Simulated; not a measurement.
**Energy of Co along an even scaling of the cell**

System: Co (Pm-3m, 2 atoms in the cell).
Method: DFT, PBEsol, plane waves (420 eV) with PAW, scalar-relativistic, spin-polarised.

The 5 runs differ only in the geometry, by an even scaling of the cell at fixed fractional positions.

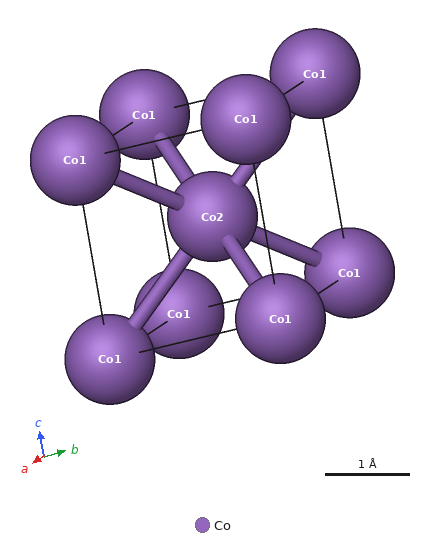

Figure 1. The structure of run 3 (ball-and-stick view of the cell of the calculation, seen slightly off an axis; atoms are numbered from 1 in the order of the input).

### Input of run 3
```yaml
crystal:
  lattice:
    - [0.0, 2.2171323431, 2.2171323431]
    - [2.2171323431, 0.0, 2.2171323431]
    - [2.2171323431, 2.2171323431, 0.0]
  atoms:
    - { symbol: Co, position: [0.0, 0.0, 0.0], spin: -1.614 }
    - { symbol: Co, position: [0.5, 0.5, 0.5], spin: -1.614 }
hamiltonian:
  xc: pbesol
  pseudopotentials:
    kind: paw
    paw:
      Co: "pseudopotentials/Co.paw"
basis:
  ecutwfc: 420
  fft_grid_basis: typed
kpoints:
  mp_grid: { grid: [14, 14, 14], shift: [0, 0, 0] }
magnetization:
  spin_polarized: true
scf:
  occupations: { method: fermi_dirac, width: 0.05 }
  lower_state_search: "off"
output:
  stress: true
```

Run 4 differs from it as follows:
```diff
-    - [0.0, 2.2171323431, 2.2171323431]
-    - [2.2171323431, 0.0, 2.2171323431]
-    - [2.2171323431, 2.2171323431, 0.0]
+    - [0.0, 2.2475077936, 2.2475077936]
+    - [2.2475077936, 0.0, 2.2475077936]
+    - [2.2475077936, 2.2475077936, 0.0]
```

### Results, with one run withheld

| run | volume per atom (Å³) | free energy per atom, from the lowest run given (meV) | pressure (GPa) |
| --- | --- | --- | --- |
| 1 | 9.990 | 248.90 | 47.23 |
| 2 | 10.445 | 137.27 | 32.13 |
| 3 | 10.899 | 63.86 | 20.12 |
| 4 | 11.353 | ? | ? |
| 5 | 11.807 | 0.00 | 3.74 |

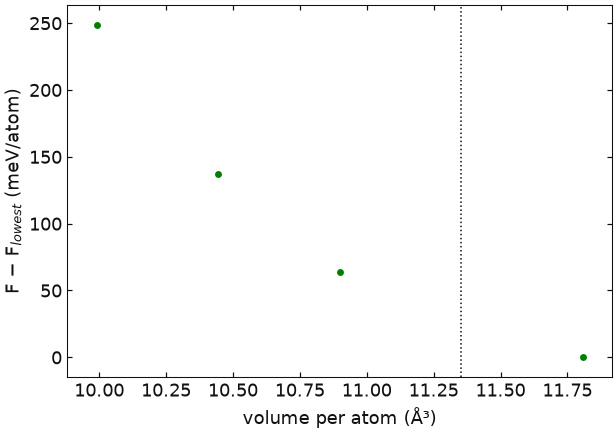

Figure 2. Free energy per atom of the runs given; the dotted line marks run 4.

Estimate the energy of run 4 from the others.

A quadratic polynomial in V^(−2/3) (the Birch–Murnaghan form), fitted to the 4 runs given, misses them by at most 0.42 meV per atom. With x = V^(−2/3) − 0.20529 Å⁻², it reads F = 84.11 + 11808 x + 4.0602e+05 x² (meV per atom). At run 4 it gives 19.41 meV per atom, and the run itself gives 20.50. The slope of the fit gives a pressure −dF/dV of 10.92 GPa there, and the run prints 10.95 GPa. The fit has no minimum inside this range.

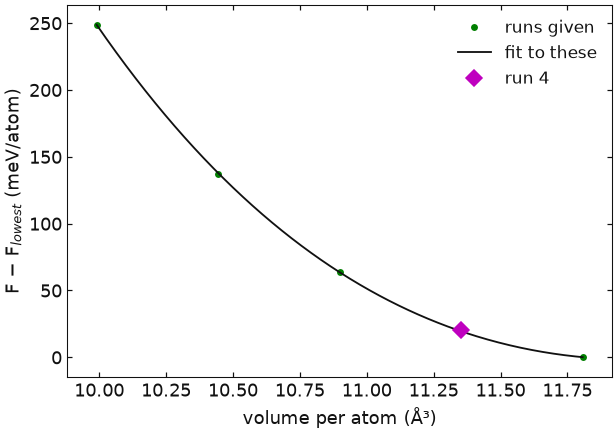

Figure 3. The fit and the withheld run.

### Output, shortened to warnings, some set-up lines, iterations and results (run 4)
```
Warning: [file] the record states the generating functional pbe (its physics header spells it `PBE`), which answers neither for hamiltonian.xc's functional nor for the pbesol family's — results may be inconsistent (PPs are generated against a specific XC)
Basis set: ecut = 420 eV, 459 PW (Γ)
Symmetry: 96 space group operations
k-points: 104 of 2744
Initial density: superposition of atomic densities (chi_scale 0.1, normalization cell)
[...]
SCF iter   1: F=—  HF=-10184.062157 eV  |F-HF|=—  |Δ(HF+E_count)|=         —  Δρ=3.73e-2 (↑3.73e-2 ↓2.61e-2)  dr2=4.29e-2  dr2_m=1.94e-1  M=-3.077 μB ∫|m|=3.093 μB  β_m=1.00  …
SCF iter   2: F=—  HF=-10184.093399 eV  |F-HF|=—  |Δ(HF+E_count)|=   3.12e-2  Δρ=1.24e-2 (↑1.24e-2 ↓7.46e-3)  dr2=2.88e-2  dr2_m=7.63e-3  M=-3.066 μB ∫|m|=3.133 μB  β_m=1.00  …
SCF iter   3: F=—  HF=-10184.140861 eV  |F-HF|=—  |Δ(HF+E_count)|=   4.75e-2  Δρ=8.40e-3 (↑4.77e-3 ↓8.40e-3)  dr2=1.91e-2  dr2_m=7.59e-4  M=-3.069 μB ∫|m|=3.152 μB  β_m=1.00  …
SCF iter   4: F=—  HF=-10184.179467 eV  |F-HF|=—  |Δ(HF+E_count)|=   3.86e-2  Δρ=8.14e-3 (↑3.74e-3 ↓8.14e-3)  dr2=1.57e-2  dr2_m=1.14e-3  M=-3.085 μB ∫|m|=3.176 μB  β_m=1.00  …
SCF iter   5: F=—  HF=-10184.193487 eV  |F-HF|=—  |Δ(HF+E_count)|=   1.40e-2  Δρ=4.72e-3 (↑2.00e-3 ↓4.72e-3)  dr2=3.44e-3  dr2_m=6.01e-4  M=-3.100 μB ∫|m|=3.193 μB  β_m=1.00  …
[... 8 lines ...]
SCF iter  14: F=—  HF=-10184.221576 eV  |F-HF|=—  |Δ(HF+E_count)|=   1.31e-4  Δρ=3.27e-4 (↑3.27e-4 ↓2.16e-4)  dr2=3.07e-5  dr2_m=8.59e-7  M=-3.232 μB ∫|m|=3.334 μB  β_m=0.70  …
SCF iter  15: F=—  HF=-10184.221568 eV  |F-HF|=—  |Δ(HF+E_count)|=   7.94e-6  Δρ=2.57e-4 (↑2.27e-4 ↓2.57e-4)  dr2=2.55e-5  dr2_m=3.87e-7  M=-3.232 μB ∫|m|=3.334 μB  β_m=0.57  …
SCF iter  16: F=—  HF=-10184.221564 eV  |F-HF|=—  |Δ(HF+E_count)|=   3.98e-6  Δρ=1.02e-4 (↑8.65e-5 ↓1.02e-4)  dr2=4.02e-6  dr2_m=1.14e-7  M=-3.232 μB ∫|m|=3.334 μB  β_m=0.78  …
SCF iter  17: F=-10184.221563 eV  HF=-10184.221563 eV  |F-HF|=3.00e-9  |Δ(HF+E_count)|=   6.36e-7  Δρ=7.25e-6 (↑6.07e-6 ↓7.25e-6)  dr2=6.77e-9  dr2_m=6.58e-9  M=-3.232 μB …
SCF 1 converged in 17 iterations: F = -10184.221563 eV  dr2 = 6.77e-9
SCF converged after 17 iterations
Magnetization: -3.2318 μB (15.3841 up, 18.6159 down)
Absolute magnetization: 3.3339 μB (∫|ρ↑−ρ↓|, with the PAW one-centre terms)
Spin contamination: 0.0280 ħ² per cell (⟨S²⟩ above its minimum at these occupations)
Per-site moments (μB) at R_I (Å): [(-1.612108472798359, 0.9270969648600002), (-1.612108472798359, 0.9270969648600002)]
Free energy (F): -10184.221563 eV
Harris-Foulkes:  -10184.221563 eV  (|F-HF|=3.00e-9)
Internal energy: -10184.195462 eV  (E = F + TS)
E sigma→0 (E₀):  -10184.208513 eV
Entropy (-TS):   -0.026101 eV (-13.050 meV/atom)
Fermi energy:    17.760136 eV
--- Per-component energies (eV) ---
  E_band       = -523.462692
  E_kinetic    = 912.596785
  E_local      = -5991.103309  (includes V_loc(G=0)·N_el)
  E_nonlocal   = 918.946732
  E_hartree    = 2515.470890
  E_xc         = -315.208274
  E_vxc        = -408.665966  (∫ρ·V_xc dr)
  E_paw        = -2971.719931  (= ΣΔE_a)
  E_vpaw       = -986.171735  (= ΣTr[D̂ρ^β])
  E_aug_tail   = 0.000110  (compensation charges beyond the density's cutoff)
  E_ewald      = -5253.555304
  E_core_change = 0.376838  (= ΣΔE_core)
  E_smearing   = -0.026101  (= −TS)
  E_closure    = -0.000000  (closes the sum)
  Σ components = -10184.221563   (vs F -10184.221563, Δ=0.00e0)
--- Stress (GPa, compression-positive) ---
       10.954390      -0.000000      -0.000000
       -0.000000      10.954390      -0.000000
       -0.000000       0.000000      10.954390
  P = ⅓ Tr σ = 10.9544 GPa (109.544 kbar)
```

Warnings of the run: the PAW datasets were made with another functional.

Time and hardware: 5 timed runs behind this (PBEsol equation of state; inputs of 2 atoms) took 3.7 to 5.2 s of wall time each (median 4.7 s), on 2 threads of Arm Neoverse V2. The hosts were shared, and the program was a development build.
